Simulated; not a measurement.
**Run report: RbSnBr3, single-point calculation**

System: RbSnBr3 (5 atoms in the cell).
Method: DFT, r2SCAN, plane waves, PAW, no spin polarisation.

The structure was built on a prototype by a generator; it need not be a known phase. The geometry comes from this level: r2SCAN (a point of a series of strains). It belongs to a series of runs on one base structure; here: hydrostatic strain -4.0%.

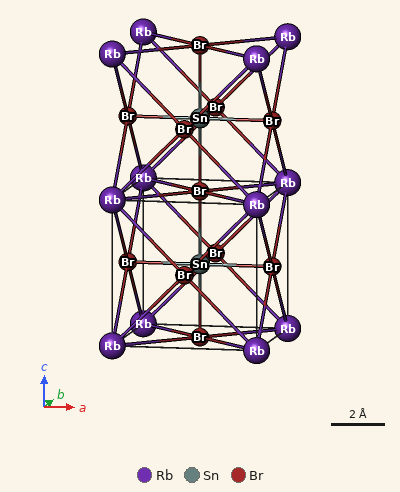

**Figure 1.** The structure as given in the input (ball-and-stick view of the cell of the calculation, repeated 1 × 1 × 2, seen slightly off an axis). An atom can appear more than once, as a periodic image.

### The input
```yaml
crystal:
  lattice:
    - [5.587275908, 0.0, 0.0]
    - [0.0, 5.587275908, 0.0]
    - [0.0, 0.0, 5.587275908]
  atoms:
    - { symbol: Rb, position: [0.0, 0.0, 0.0] }
    - { symbol: Sn, position: [0.5, 0.5, 0.5] }
    - { symbol: Br, position: [0.5, 0.5, 0.0] }
    - { symbol: Br, position: [0.5, 0.0, 0.5] }
    - { symbol: Br, position: [0.0, 0.5, 0.5] }
kpoints:
  mp_grid: { grid: [4, 4, 4] }
  band_path:
    path: [[0.0, 0.0, 0.0], [0.0, 0.5, 0.0], [0.5, 0.5, 0.0], [0.5, 0.5, 0.5]]
    npoints: 1
hamiltonian:
  xc: r2scan
scf:
  occupations: { method: fermi_dirac, width: 0.02 }
  n_extra_bands: 5
output:
  forces: true
  stress: true
  eigenvalues: true
```

Hardware: 4 threads of Arm Neoverse V1, 24 GiB of memory available, shared host.

Launch command:
```bash
dft run input.yaml --threads 4 --pin off --max-ram 4608MiB --backend cpu --events-out ev --progress --plain --runs-dir out
```

### What the program printed
```
scf.n_extra_bands = 5 over 22 filled bands (N_el = 44.0): the run solves 27 bands
Engine: dft, aarch64-unknown-linux-gnu
Pseudopotentials: kind: paw
Pseudopotential: Rb, paw, valence charge 9, recommended cutoff 500 eV (meta_gga), Rb.paw
Pseudopotential: Sn, paw, valence charge 14, recommended cutoff 500 eV (meta_gga), Sn.paw
Pseudopotential: Br, paw, valence charge 7, recommended cutoff 500 eV (meta_gga), Br.paw
Functional definition: r2SCAN
  parameter k0 = 0.174
  parameter k1 = 0.065
  parameter a1 = 4.9479
  exchange = r2scan_x(k0 = k0, k1 = k1, a1 = a1)
  correlation = r2scan_c
Crystal: 5 atoms, lattice volume = 174.422 Å³
Basis set: ecut = 500 eV, 4385 PW (Γ), exchange–correlation on 180×180×180 points (64 copies of the dense FFT grid, shifted against one another)
Bands: 27, of which v1, the nominal top of the filled ones, is band 22 counted from 1 (21 counted from 0)
Symmetry: 48 space group operations
Space group: Pm-3m (ITA 221), of the structure as read, at distance tolerance 5.6e-5 Å
k-points: 10 of 64
Non-local potential: Rb, projectors of the file, l = 0: 3, l = 1: 2, l = 2: 2
Non-local potential: Sn, projectors of the file, l = 0: 2, l = 1: 2, l = 2: 2, l = 3: 2
Non-local potential: Br, projectors of the file, l = 0: 2, l = 1: 2, l = 2: 2
PAW form: soft (Blöchl's): semilocal exchange-correlation on the pseudo side does not see the compensation charge
PAW frozen core: Rb, regenerated for the run's functional (the file was generated under x = pbe(κ = 0.804, μ = 0.2195149727645171), c = pbe(β = 0.06672455060314922))
PAW frozen core: Sn, regenerated for the run's functional (the file was generated under x = pbe(κ = 0.804, μ = 0.2195149727645171), c = pbe(β = 0.06672455060314922))
PAW frozen core: Br, regenerated for the run's functional (the file was generated under x = pbe(κ = 0.804, μ = 0.2195149727645171), c = pbe(β = 0.06672455060314922))
PAW one-centre angular grid: Rb, 302 points (default); XC on 160 Gauss nodes
PAW one-centre angular grid: Sn, 590 points (default); XC on 249 of its mesh's 2787 points in the sphere
PAW one-centre angular grid: Br, 302 points (default); XC on 160 Gauss nodes
Initial density: superposition of atomic densities (neutral atoms: chi_scale 0, normalization atom), corrected by the library's trained network
Initial wavefunctions: pseudopotential atomic-orbital guess
Functional: x = r2scan, c = r2scan; τ floored in thin density (d = 2e-4 eV/Å³)
SCF iter   1: F=—  HF=-17701.343486 eV  |F-HF|=—  |Δ(HF+E_count)|=         —  Δρ=3.43e-3  dr2=2.69e-2  dr2_τ=8.67e-3  ethr=1.77e-3  ⟨swp⟩=8.1  Hψ=1446  notcnv=0
preconditioner: auto → Resta (q_TF=auto, 2.169 Å⁻¹)  ε∞=3.0  [insulator: Δε(μ)=0.985 eV  Ē_g=10.019 eV  σ=0.020 eV  W_gap=0.67  n_scr=26 (ndim 8)  ℏωp=14.3 eV  f_vac=0.054  D(μ)=1.04/eV (n_scr^D=0)  ε∞_Penn≈3.0]
SCF iter   2: F=—  HF=-17701.380654 eV  |F-HF|=—  |Δ(HF+E_count)|=   3.72e-2  Δρ=1.94e-3  dr2=9.72e-3  dr2_τ=1.66e-4  ethr=6.12e-5  ⟨swp⟩=3.8  Hψ=653  notcnv=0  defer=8
SCF iter   3: F=—  HF=-17701.379922 eV  |F-HF|=—  |Δ(HF+E_count)|=   7.32e-4  Δρ=4.49e-4  dr2=3.74e-4  dr2_τ=9.43e-6  ethr=2.21e-5  ⟨swp⟩=3.2  Hψ=468  notcnv=0  defer=8
SCF iter   4: F=—  HF=-17701.379779 eV  |F-HF|=—  |Δ(HF+E_count)|=   1.44e-4  Δρ=1.09e-4  dr2=4.18e-5  dr2_τ=1.75e-6  ethr=8.49e-7  ⟨swp⟩=2.0  Hψ=484  notcnv=0  defer=8
SCF iter   5: F=—  HF=-17701.379734 eV  |F-HF|=—  |Δ(HF+E_count)|=   4.46e-5  Δρ=3.48e-5  dr2=4.66e-6  dr2_τ=8.15e-8  ethr=9.51e-8  ⟨swp⟩=2.0  Hψ=473  notcnv=0  defer=8
SCF iter   6: F=—  HF=-17701.379734 eV  |F-HF|=—  |Δ(HF+E_count)|=   3.97e-7  Δρ=6.71e-6  dr2=1.01e-7  dr2_τ=5.11e-9  ethr=2.27e-10  ⟨swp⟩=9.8  Hψ=1754  notcnv=0
SCF iter   7: F=-17701.379734 eV  HF=-17701.379734 eV  |F-HF|=4.58e-10  |Δ(HF+E_count)|=   7.57e-8  Δρ=1.81e-6  dr2=4.48e-9  dr2_τ=6.45e-10  ethr=2.27e-10  ⟨swp⟩=4.9  Hψ=1038  notcnv=0
SCF 1 converged in 7 iterations: F = -17701.379734 eV  dr2 = 4.48e-9
  greatest PAW one-centre occupation: 0.993 electrons in one spin orbital (limit 2), on the Sn atom at site 1 (counted from 0), in its partial waves of l = 2
NSCF: frozen V_eff on 4 k-points
SCF converged after 7 iterations
Free energy (F): -17701.379734 eV
Harris-Foulkes:  -17701.379734 eV  (|F-HF|=4.58e-10)
Internal energy: -17701.378539 eV  (E = F + TS)
E sigma→0 (E₀):  -17701.379137 eV
Entropy (-TS):   -0.001195 eV (-0.239 meV/atom)
Fermi energy:    6.044938 eV
--- Per-component energies (eV) ---
  E_band       = -318.401860
  E_kinetic    = 783.693692
  E_local      = -2727.808080  (includes V_loc(G=0)·N_el)
  E_nonlocal   = 348.905971
  E_hartree    = 1136.446184
  E_xc         = -1255.479226
  E_vxc        = -603.816807  (∫ρ·V_xc dr)
  E_paw        = -13599.501062  (= ΣΔE_a)
  E_vpaw       = -424.836498  (= ΣTr[D̂ρ^β])
  E_aug_tail   = -0.000001  (compensation charges beyond the density's cutoff)
  E_vtau       = 32.568778  (kinetic-family band-sum trace: ∫τ·v_τ [+ j·A + Jᵃ·Aᵃ] dr)
  E_ewald      = -2387.749829
  E_core_change = 0.113811  (= ΣΔE_core)
  E_smearing   = -0.001195  (= −TS)
  E_closure    = -0.000000  (closes the sum)
  Σ components = -17701.379734   (vs F -17701.379734, Δ=0.00e0)
--- Forces (eV/Å), atoms counted from 1 ---
  atom   1  Rb    -0.00000000     0.00000000     0.00000000
  atom   2  Sn     0.00000000     0.00000000    -0.00000000
  atom   3  Br     0.00000000     0.00000000     0.00000000
  atom   4  Br     0.00000000    -0.00000000    -0.00000000
  atom   5  Br     0.00000000     0.00000000     0.00000000
  max |Σ_I F_I| component: 1.10e-28 eV/Å
--- Stress (GPa, compression-positive) ---
        3.347025       0.000000       0.000000
       -0.000000       3.347025       0.000000
        0.000000       0.000000       3.347025
  P = ⅓ Tr σ = 3.3470 GPa (33.470 kbar)
--- Band table (eV; the first three rows and the last of 10) ---
  k-point 0: bands = ["-23.7559", "-17.6494", "-17.6494", "-17.5839", "-17.5839", "-17.5839", "-11.7398", "-10.9133", "-10.9133", "-7.2631", "-7.2631", "-7.2631", "-1.0313", "-1.0313", "-1.0313", "-0.8050", "1.5936", "1.5936", "1.5936", "1.7290", "1.7290", "1.7290", "7.3038", "8.9259", "8.9259", "9.5680", "9.5680"]
  k-point 1: bands = ["-23.7558", "-17.6494", "-17.6418", "-17.5842", "-17.5842", "-17.5839", "-11.6538", "-11.0393", "-10.9115", "-7.2607", "-7.2607", "-7.2552", "-2.1679", "-0.9607", "-0.9607", "0.5456", "1.4792", "1.4792", "1.5069", "1.6660", "1.6660", "2.1285", "7.9666", "9.2606", "9.3629", "9.5002", "9.8370"]
  k-point 2: bands = ["-23.7556", "-17.6494", "-17.6342", "-17.5845", "-17.5845", "-17.5839", "-11.5041", "-11.2288", "-10.9098", "-7.2583", "-7.2583", "-7.2480", "-2.5898", "-0.8827", "-0.8827", "0.7770", "1.3324", "1.3324", "1.4246", "1.6324", "1.6324", "3.4172", "7.2273", "9.1624", "9.3580", "10.2738", "10.5971"]
  k-point 9: bands = ["-23.7550", "-17.6263", "-17.6263", "-17.5850", "-17.5850", "-17.5850", "-11.2197", "-11.2197", "-11.2197", "-7.2796", "-7.2796", "-7.2796", "-4.5697", "0.5121", "0.5121", "0.5121", "1.3710", "1.3710", "2.2395", "2.2395", "2.2395", "6.0588", "6.0588", "6.0588", "6.2041", "8.5919", "10.3589"]
```

### Results in brief

| quantity | value |
| --- | --- |
| outcome | converged |
| space group (tolerance 0.01 Å) | Pm-3m (221) |
| electrons treated | 44 |
| free energy | −17701.3797 eV |
| Fermi energy | 6.045 eV |
| band gap | none (metallic) |
| pressure | 3.35 GPa |
| largest force (length of the vector) | under 0.001 eV/Å |
| wall time | 4 s (CPU time 15 s) |
| peak memory | 0.86 GiB |
